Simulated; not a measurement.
System: Fe2GeO4, space group Fd-3m (No. 227), 14 atoms in the cell, a structure borrowed from another compound.

Space group Fd-3m:1 (No. 227). a = 8.308 Å, b = 8.308 Å, c = 8.308 Å, α = 90.00°, β = 90.00°, γ = 90.00°
| atom | site | symmetry | x | y | z |
| --- | --- | --- | --- | --- | --- |
| Ge | 8b | -43m | 0.0000 | 0.0000 | 0.5000 |
| O | 32e | .3m | 0.3750 | 0.8750 | 0.3750 |
| Fe | 16c | .-3m | 0.1250 | 0.1250 | 0.1250 |

Method: DFT with PBE, PAW plane waves, Ueff = 6.79 eV on Fe d, spin-polarised, 5×5×5 k mesh, Fermi-Dirac smearing of 0.08 eV.

What Bader charges does it give?

The Bader charges are Ge +2.29 e, Fe +1.47 e and O −1.31 e. Summed over the cell, Fe gives up most (5.9 e) and O takes most (10.5 e). The largest moments sit on Fe, up to 3.7 μB, 2 up and 2 down; the cell's net moment is 0.0 μB.

The structure was built from a prototype or by substitution, so it need not be a known phase. The atoms aren't at rest in this cell (largest force 1.3 eV/Å), so the relaxed material can differ. The cell is at 18 GPa in this functional.

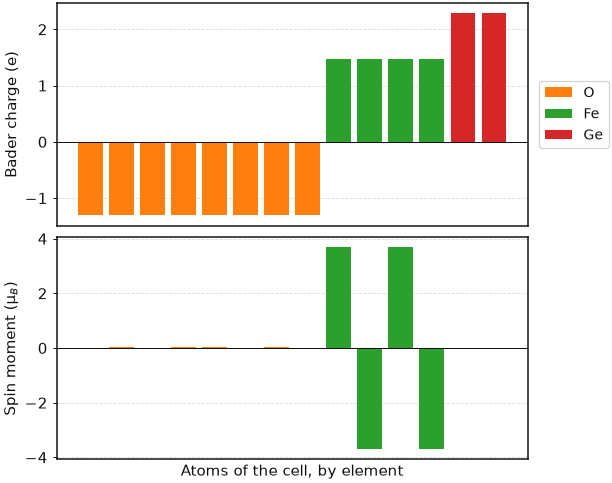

Bader charges of the atoms (positive: electrons lost), with their spin moments below.

Run time: the run behind this (14 atoms in its input) took 2.7 min on 2 threads (processor not recorded). The program was a development build.
